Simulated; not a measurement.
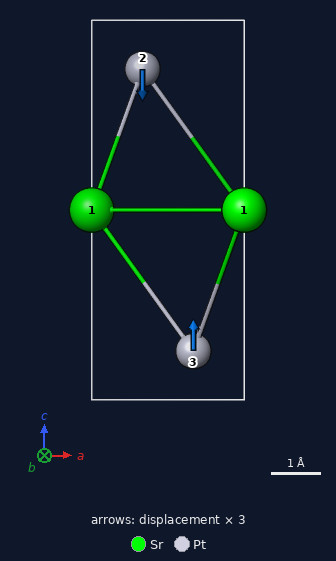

This is a relaxation of crystalline SrPt₂ (a generated structure, set up in P-3m1) (coarse preliminary run). The starting structure is drawn; blue arrows show the displacements (the part carried along by the change of the cell is left out), 3 times their true length.

The picture is a ball-and-stick view of the cell of the calculation, seen along the b axis.

The calculation used DFT PBE, scalar-relativistic, plane waves, PAW. Settings: plane-wave cutoff 420 eV; k-point mesh 6 × 6 × 2; occupations gaussian; smearing width 0.1 eV; no spin polarisation; cell and atoms relaxed; force threshold 0.04 eV/Å; at most 70 steps.

### Which element moves most?

Platinum: up to 0.23 Å, against 0.00 Å for strontium.

### What happened in the run?

After 8 accepted moves (9 points after the start) the energy has fallen by 466 meV per atom. The largest force component goes from 0.018 to 0.00018 eV/Å. Pressure: −11.38 GPa at the start and −0.02 GPa at the end. At 1 point the geometry stayed and the basis and grid were re-selected for the new cell (energy shift of 1.2 meV per atom at most each time). The largest moves relative to the cell, 0.23 Å, are those of Pt2 and Pt3. Pt2 goes along −c. Sr stays in place. The drawn cell changes as follows: a = b 3.595 → 3.127 Å (−13.0 %), c 7.741 → 7.150 Å (−7.6 %); the volume changes by −30.1 %. Some distances before and after: Sr1–Pt2 3.549 → 3.028 Å, Pt2–Pt2 3.595 → 3.127 Å, Sr1–Sr1 3.595 → 3.127 Å, Pt2–Pt3 2.871 → 2.915 Å. Among the angles between lasting bonds that change: Pt2–Pt3–Pt2 77.5° → 64.9°, Sr1–Pt3–Pt2 169.5° → 178.3°, Sr1–Pt3–Pt2 110.4° → 116.5°. The space group stays P-3m1 (No. 164).

Limits of the set-up: the k-point mesh is coarse for a cell with partly filled bands.

Run time: the PBE cell relaxation behind this (3 atoms in its input) took 16 s on one thread of Arm Neoverse V2, with a peak memory of 0.34 GiB. The command was `dft run input.yaml --threads 1 --pin off --max-ram 2048MiB --backend cpu --events-out ev --progress --plain --runs-dir out`. The host was shared with other jobs. The program was a development build.
